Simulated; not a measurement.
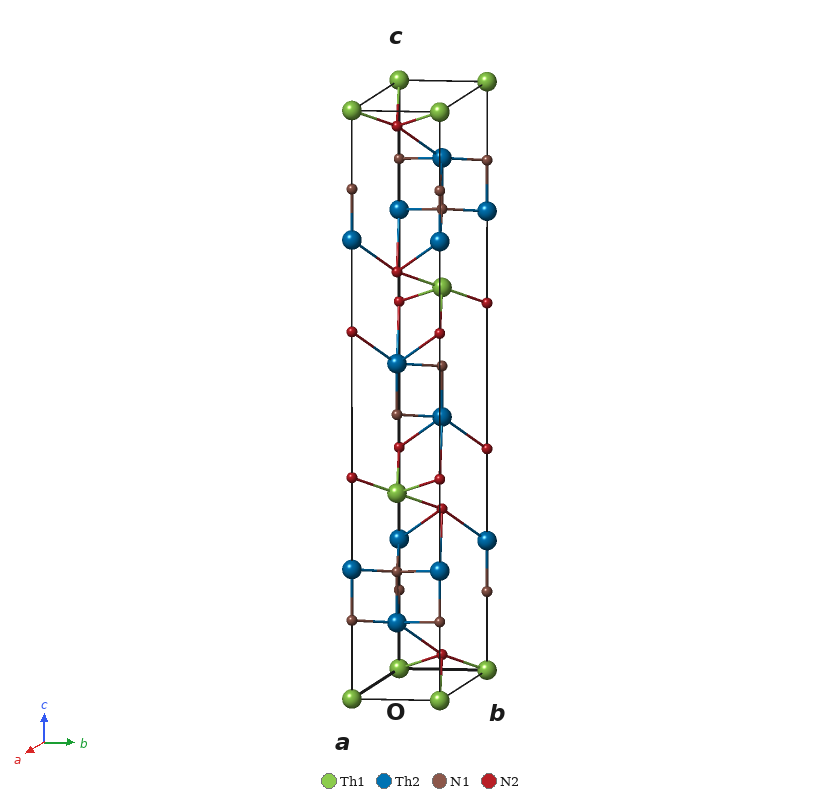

Crystal: Th₃N₄, the geometry relaxed at fixed volume with DFT PBE, scalar-relativistic, plane waves, PAW. One unit cell; atoms that symmetry makes equivalent share a colour (atoms on faces, edges and corners are repeated). The drawing is computed from the coordinates (standard cell, symmetry found to 0.002 Å).

a = 3.957 Å, b = 3.957 Å, c = 29.050 Å, α = 90.00°, β = 90.00°, γ = 120.00°; space group R-3m (No. 166, hexagonal axes).

One atom of each site: Th1 (0, 0, 0); Th2 (1/3, 2/3, 0.887); N1 (1/3, 2/3, 0.800); N2 (2/3, 1/3, 0.709).

Give the multiplicity, Wyckoff letter and site symmetry of each site.

Answer.
```json
{"site": "Th1", "Wyckoff": "3a", "symmetry": "-3m"}
{"site": "Th2", "Wyckoff": "6c", "symmetry": "3m"}
{"site": "N1", "Wyckoff": "6c", "symmetry": "3m"}
{"site": "N2", "Wyckoff": "6c", "symmetry": "3m"}
```

How many free positional parameters does the structure have?

Answer. 3: Th1 0, Th2 1, N1 1, N2 1.

Timing: a run of the PBE fixed-volume relaxation behind this (7 atoms in its input) needed 33 s on 4 threads of Arm Neoverse V2. The host was shared with other jobs. The program was a development build.
